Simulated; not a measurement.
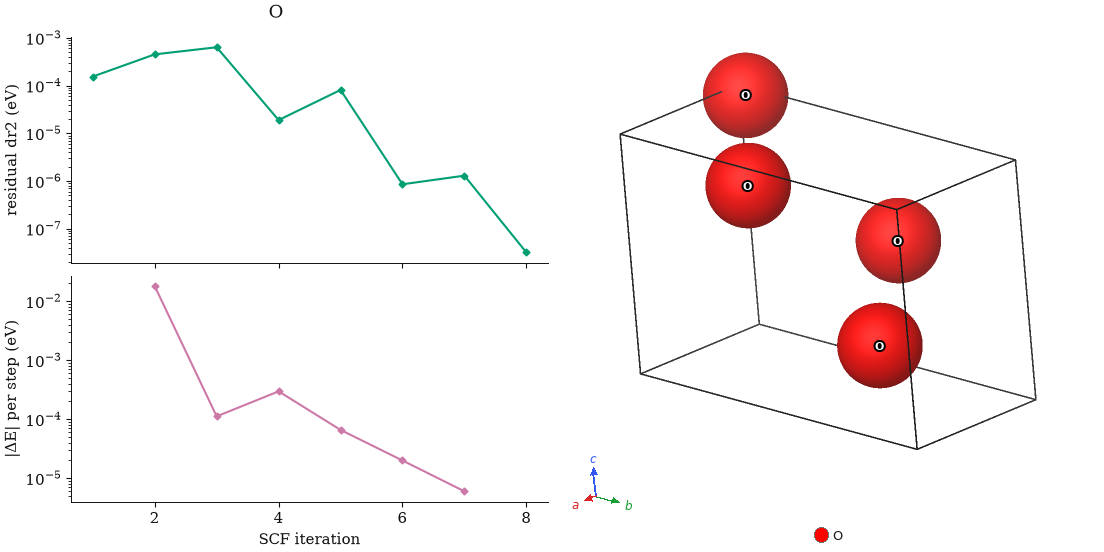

Beside the plot: the structure.

Plot: SCF iterations of a calculation: density residual dr2, step-to-step change of the Harris–Foulkes energy. O (P1, 4 atoms in the cell); DFT, PAW plane waves, r2SCAN; cutoff 500 eV, 5×6×8 k-mesh, Fermi–Dirac smearing of 0.1 eV. The run starts from the density of an earlier run. Energy differences below 3 × 10⁻⁶ eV aren't drawn.

Converged, in 8 iterations. The residual falls unevenly and jumps up by a factor of two or more twice on the way down. The residual starts near 2 × 10⁻⁴ and ends near 3 × 10⁻⁸ eV.

Timing: the run behind this (4 atoms in its input) took 33 s on one thread (processor not recorded). The program was a development build.
